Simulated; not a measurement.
W: geometry relaxation (part 1 of 2)

The run: geometry relaxation of W (I4₁/amd, 2 atoms in the cell). Method and program: DFT, PBE, PAW with the program's default frozen-core files, scalar-relativistic, no spin polarisation.

Its volume is 0.84 times that of the source entry. It belongs to a series of runs on one base structure; here: shape and atoms relaxed at 0.84 of the volume. Figures and captions count atoms from 1; the log counts them from 0 in places.

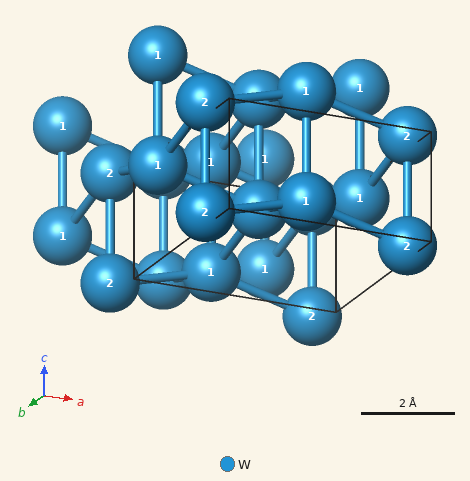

The starting structure (ball-and-stick view of the cell 2 times as large as that of the calculation, set on its symmetry axes, repeated 1 × 2 × 2, seen at an oblique angle; atoms are numbered from 1 in the order of the input). Near neighbours in the crystal (not all of them lie inside the picture): W has 6 W at 2.50 to 2.54 Å.

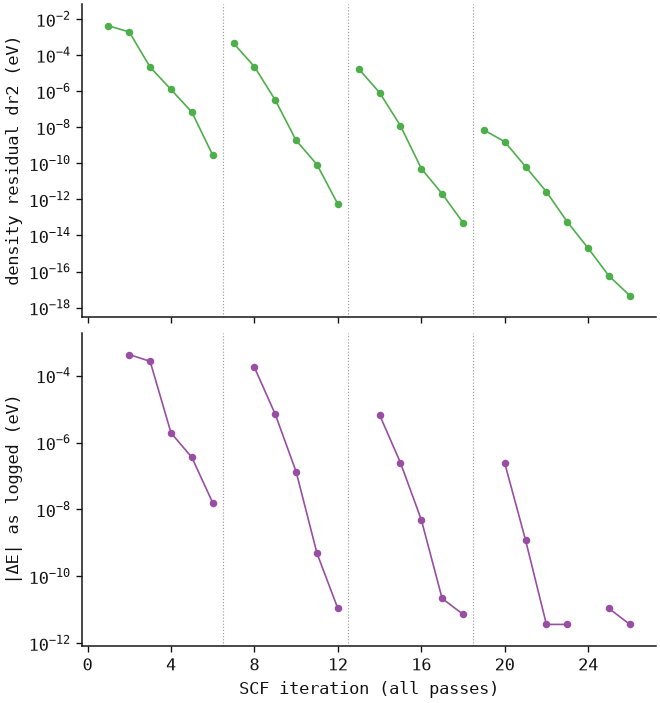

Convergence of the self-consistent field: density residual dr2 and size of the energy change against the SCF iteration. The dotted lines part the SCF passes of the relaxation: geometry steps, rejected trials and re-solves on a re-selected basis. The passes take 6, 6, 6 and 8 iterations.

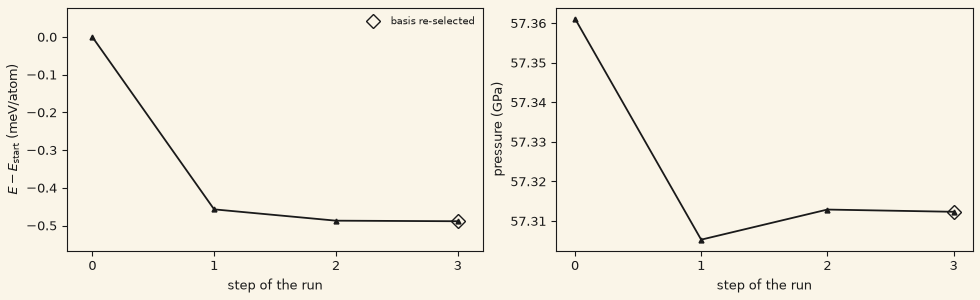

Progress of the relaxation, step by step (the first geometry is step 0 here and step 1 in the log). The energy falls by 0.5 meV per atom in 2 geometry steps. All forces vanish by symmetry, so only the cell relaxes. The pressure goes from 57.36 to 57.31 GPa. No atom moves by more than 0.005 Å relative to the cell. Distances before and after: W1–W1 2.538 → 2.548 Å. The space group stays I4_1/amd (No. 141). A last SCF at the same geometry on a re-selected plane-wave basis shifts the energy by next to nothing (0.0 meV per atom). (Atoms are counted from 1 in the order of the input.)

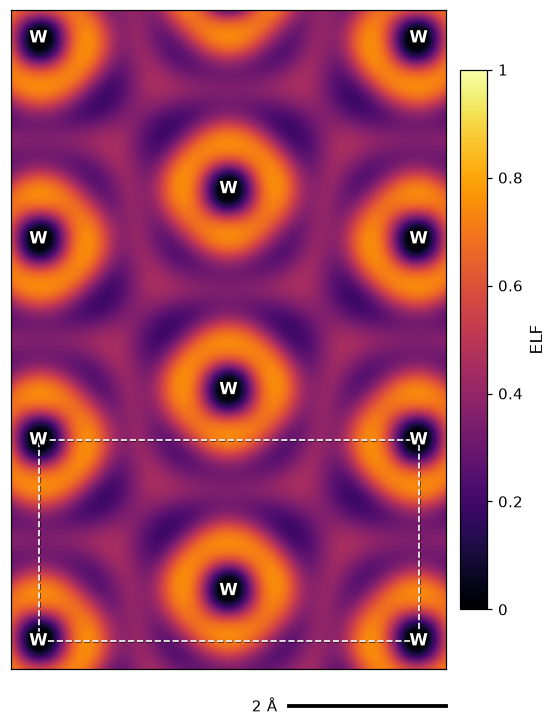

ELF on the (100) plane of the conventional cell. W–W (2.49 Å): the ELF is about 0.40 at the midpoint (metallic bonding. W–W (2.55 Å): the ELF is about 0.35 at the midpoint (nearly free electrons, as in a simple metal). The strong features right at W lie inside the PAW spheres (semicore, d or f shells) and say nothing about bonding. In a PAW calculation such maps are meaningful between the atoms, not at the nuclei.

The input that produced these results follows, with the program's output.

Input file
```yaml
crystal:
  lattice:
    - [-2.4147333163, 2.4147333163, 1.269034276]
    - [2.4147333163, -2.4147333163, 1.269034276]
    - [2.4147333163, 2.4147333163, -1.269034276]
  atoms:
    - { symbol: W, position: [-0.375, -0.125, -0.25] }
    - { symbol: W, position: [0.375, 0.125, 0.25] }
kpoints:
  mp_grid: { grid: [16, 16, 16] }
scf:
  occupations: { method: fermi_dirac, width: 0.05 }
hamiltonian:
  xc: pbe
  pseudopotentials: { kind: paw }
output:
  forces: true
  stress: true
  write_density: true
  write_potential: true
  elf: true
  volumetric_format: npy
relax:
  f_tol: 0.005
  max_steps: 30
  cell: { stress_tol: 0.08, fix: [volume] }
```

Command:
```bash
dft run input.yaml --threads 1 --pin off --max-ram 2048MiB --backend cpu --events-out ev --progress --plain --runs-dir out
```

Output
```
Engine: dft, x86_64-unknown-linux-gnu
Pseudopotentials: kind: paw
Pseudopotential: W, paw, valence charge 14, recommended cutoff 420 eV (normal), W.paw
Functional definition: PBE
  parameter kappa = 0.804
  parameter beta = 0.06672455060314922
  exchange = pbe_x(kappa = kappa, mu = beta*pi^2/3)
  correlation = pbe_c(beta = beta)
Crystal: 2 atoms, lattice volume = 29.599 Å³
Basis set: ecut = 420 eV, 577 PW (Γ), exchange–correlation on 50×50×50 points (8 copies of the dense FFT grid, shifted against one another)
Bands: 18, of which v1, the nominal top of the filled ones, is band 14 counted from 1 (13 counted from 0)
Symmetry: 16 space group operations
Space group: I41/amd (ITA 141), of the structure as read, at distance tolerance 3.1e-5 Å
k-points: 349 of 4096
Non-local potential: W, projectors of the file, l = 0: 3, l = 1: 2, l = 2: 2, l = 3: 1
PAW form: soft (Blöchl's): semilocal exchange-correlation on the pseudo side does not see the compensation charge
PAW one-centre angular grid: W, 590 points (default); XC on 64 Gauss nodes
Initial density: superposition of atomic densities (neutral atoms: chi_scale 0, normalization atom), corrected by the library's trained network
Initial wavefunctions: pseudopotential atomic-orbital guess
Functional: x = pbe(κ = 0.804, μ = 0.2195149727645171), c = pbe(β = 0.06672455060314922)
SCF iter   1: F=—  HF=-20766.527459 eV  |F-HF|=—  |Δ(HF+E_count)|=         —  Δρ=4.87e-3  dr2=4.25e-3  ethr=1.77e-3  ⟨swp⟩=5.5  Hψ=27770  notcnv=0
preconditioner: auto → none  [metal: Δε(μ)=0.007 eV  Ē_g=6.011 eV  σ=0.050 eV  W_gap=0.04  n_scr=8 (ndim 8)  ℏωp=23.6 eV  f_vac=0.000  D(μ)=1.47/eV (n_scr^D=16)  sad-step TF]
SCF iter   2: F=—  HF=-20766.527885 eV  |F-HF|=—  |Δ(HF+E_count)|=   4.26e-4  Δρ=3.14e-3  dr2=1.94e-3  ethr=1.52e-5  ⟨swp⟩=1.7  Hψ=10204  notcnv=0
SCF iter   3: F=—  HF=-20766.527617 eV  |F-HF|=—  |Δ(HF+E_count)|=   2.68e-4  Δρ=3.81e-4  dr2=2.17e-5  ethr=6.93e-6  ⟨swp⟩=2.0  Hψ=8370  notcnv=0
SCF iter   4: F=—  HF=-20766.527619 eV  |F-HF|=—  |Δ(HF+E_count)|=   1.95e-6  Δρ=6.74e-5  dr2=1.25e-6  ethr=7.74e-8  ⟨swp⟩=2.0  Hψ=11174  notcnv=0
iter 5 did not close the SCF: its close was put off for the readings that it lacked (scf_convergence_deferred on its scf_iter line)
SCF iter   5: F=-20766.527619 eV  HF=-20766.527619 eV  |F-HF|=3.39e-8  |Δ(HF+E_count)|=   3.60e-7  Δρ=1.79e-5  dr2=6.99e-8  ethr=4.47e-9  ⟨swp⟩=2.5  Hψ=9708  notcnv=0
SCF iter   6: F=-20766.527619 eV  HF=-20766.527619 eV  |F-HF|=7.28e-12  |Δ(HF+E_count)|=   1.58e-8  Δρ=1.44e-6  dr2=2.88e-10  ethr=2.50e-10  ⟨swp⟩=5.9  Hψ=37014  notcnv=0
SCF 1 converged in 6 iterations: F = -20766.527619 eV  dr2 = 2.88e-10
  greatest PAW one-centre occupation: 0.999 electrons in one spin orbital (limit 2), on the W atom at site 1 (counted from 0), in its partial waves of l = 0
relax step   1: F+E_penalty+E_count = -20766.52761886 eV  Δ(F+E_penalty+E_count) = +0.000e0 eV  max|allowed force component| = 1.388e-17 eV/Å  Δτ_max = 0.0000 Å  P = +57.361 GPa  Ω = 29.599 Å³  fix = [volume]  reactions: volume +57.361 GPa  (6 SCF iters, dr2 threshold 1.00e-7 eV, accepted)
Initial density: handed on by an earlier stage of this run
Initial wavefunctions: those handed on with the density
iter 1 solved again at ethr=1.63e-6 eV; its pass at ethr=3.10e-3 eV (dr2=4.56e-4 eV) is discarded
SCF iter   1: F=—  HF=-20766.528717 eV  |F-HF|=—  |Δ(HF+E_count)|=         —  Δρ=1.23e-3  dr2=4.59e-4  ethr=1.63e-6  ⟨swp⟩=1.5  Hψ=35570  notcnv=0
preconditioner: auto → none  [metal: Δε(μ)=0.007 eV  Ē_g=6.014 eV  σ=0.050 eV  W_gap=0.04  n_scr=8 (ndim 8)  ℏωp=23.6 eV  f_vac=0.000  D(μ)=1.53/eV (n_scr^D=16)]
SCF iter   2: F=—  HF=-20766.528540 eV  |F-HF|=—  |Δ(HF+E_count)|=   1.77e-4  Δρ=3.23e-4  dr2=2.30e-5  ethr=1.63e-6  ⟨swp⟩=2.7  Hψ=9459  notcnv=0
SCF iter   3: F=—  HF=-20766.528533 eV  |F-HF|=—  |Δ(HF+E_count)|=   6.99e-6  Δρ=6.95e-5  dr2=3.24e-7  ethr=8.21e-8  ⟨swp⟩=2.2  Hψ=8580  notcnv=0
iter 4 did not close the SCF: its close was put off for the readings that it lacked (scf_convergence_deferred on its scf_iter line)
SCF iter   4: F=-20766.528533 eV  HF=-20766.528533 eV  |F-HF|=1.53e-10  |Δ(HF+E_count)|=   1.34e-7  Δρ=4.06e-6  dr2=1.87e-9  ethr=1.16e-9  ⟨swp⟩=2.6  Hψ=11451  notcnv=0
iter 5 did not close the SCF: its close was put off for the readings that it lacked (scf_convergence_deferred on its scf_iter line)
SCF iter   5: F=-20766.528533 eV  HF=-20766.528533 eV  |F-HF|=1.82e-11  |Δ(HF+E_count)|=  4.87e-10  Δρ=7.80e-7  dr2=8.55e-11  ethr=6.68e-12  ⟨swp⟩=2.3  Hψ=10640  notcnv=0
SCF iter   6: F=-20766.528533 eV  HF=-20766.528533 eV  |F-HF|=7.28e-12  |Δ(HF+E_count)|=  1.09e-11  Δρ=7.98e-8  dr2=5.48e-13  ethr=1.00e-12  ⟨swp⟩=4.1  Hψ=29810  notcnv=0
SCF 2 converged in 6 iterations: F = -20766.528533 eV  dr2 = 5.48e-13
relax step   2: F+E_penalty+E_count = -20766.52853320 eV  Δ(F+E_penalty+E_count) = -9.143e-4 eV  max|allowed force component| = 4.337e-19 eV/Å  Δτ_max = 0.0000 Å  P = +57.305 GPa  Ω = 29.599 Å³  energy of the carried Pulay correction = -5.170e-6 eV  fix = [volume]  reactions: volume +57.305 GPa  (6 SCF iters, dr2 threshold 2.00e-7 eV, accepted)
iter 1 solved again at ethr=2.60e-8 eV; its pass at ethr=3.10e-3 eV (dr2=7.28e-6 eV) is discarded
SCF iter   1: F=—  HF=-20766.528600 eV  |F-HF|=—  |Δ(HF+E_count)|=         —  Δρ=2.40e-4  dr2=1.74e-5  ethr=2.60e-8  ⟨swp⟩=2.5  Hψ=35007  notcnv=0
eigensolver tolerance schedule calibrated: the retry pair's looser diagonalisation under-reported the residual by θ = 0.58 (0.11/decade); ethr = c·dr2/N_el runs at the constant in force after the calibration composes with the one it found (an armed cap, an earlier calibration), c = 7.6e-2
preconditioner: auto → none  [metal: Δε(μ)=0.012 eV  Ē_g=6.015 eV  σ=0.050 eV  W_gap=0.06  n_scr=8 (ndim 8)  ℏωp=23.6 eV  f_vac=0.000  D(μ)=1.52/eV (n_scr^D=16)]
SCF iter   2: F=—  HF=-20766.528593 eV  |F-HF|=—  |Δ(HF+E_count)|=   6.71e-6  Δρ=6.18e-5  dr2=8.43e-7  ethr=2.60e-8  ⟨swp⟩=2.5  Hψ=10720  notcnv=0
iter 3 did not close the SCF: its close was put off for the readings that it lacked (scf_convergence_deferred on its scf_iter line)
SCF iter   3: F=-20766.528593 eV  HF=-20766.528593 eV  |F-HF|=3.81e-9  |Δ(HF+E_count)|=   2.51e-7  Δρ=1.36e-5  dr2=1.23e-8  ethr=2.29e-9  ⟨swp⟩=2.1  Hψ=8650  notcnv=0
iter 4 did not close the SCF: its close was put off for the readings that it lacked (scf_convergence_deferred on its scf_iter line)
SCF iter   4: F=-20766.528593 eV  HF=-20766.528593 eV  |F-HF|=1.46e-11  |Δ(HF+E_count)|=   4.95e-9  Δρ=7.20e-7  dr2=5.18e-11  ethr=3.36e-11  ⟨swp⟩=2.6  Hψ=11132  notcnv=0
iter 5 did not close the SCF: its close was put off for the readings that it lacked (scf_convergence_deferred on its scf_iter line)
SCF iter   5: F=-20766.528593 eV  HF=-20766.528593 eV  |F-HF|=3.64e-12  |Δ(HF+E_count)|=  2.18e-11  Δρ=1.09e-7  dr2=2.05e-12  ethr=1.00e-12  ⟨swp⟩=1.1  Hψ=6330  notcnv=0
SCF iter   6: F=-20766.528593 eV  HF=-20766.528593 eV  |F-HF|=7.28e-12  |Δ(HF+E_count)|=  7.28e-12  Δρ=1.84e-8  dr2=5.19e-14  ethr=1.00e-12  ⟨swp⟩=4.3  Hψ=25571  notcnv=0
SCF 3 converged in 6 iterations: F = -20766.528593 eV  dr2 = 5.19e-14
```

Run time: the run behind this (2 atoms in its input) took 31 s of wall time on one thread of Intel Xeon Platinum 8375C (Ice Lake), with a peak memory of 0.5 GiB. The host was shared, and the program was a development build.
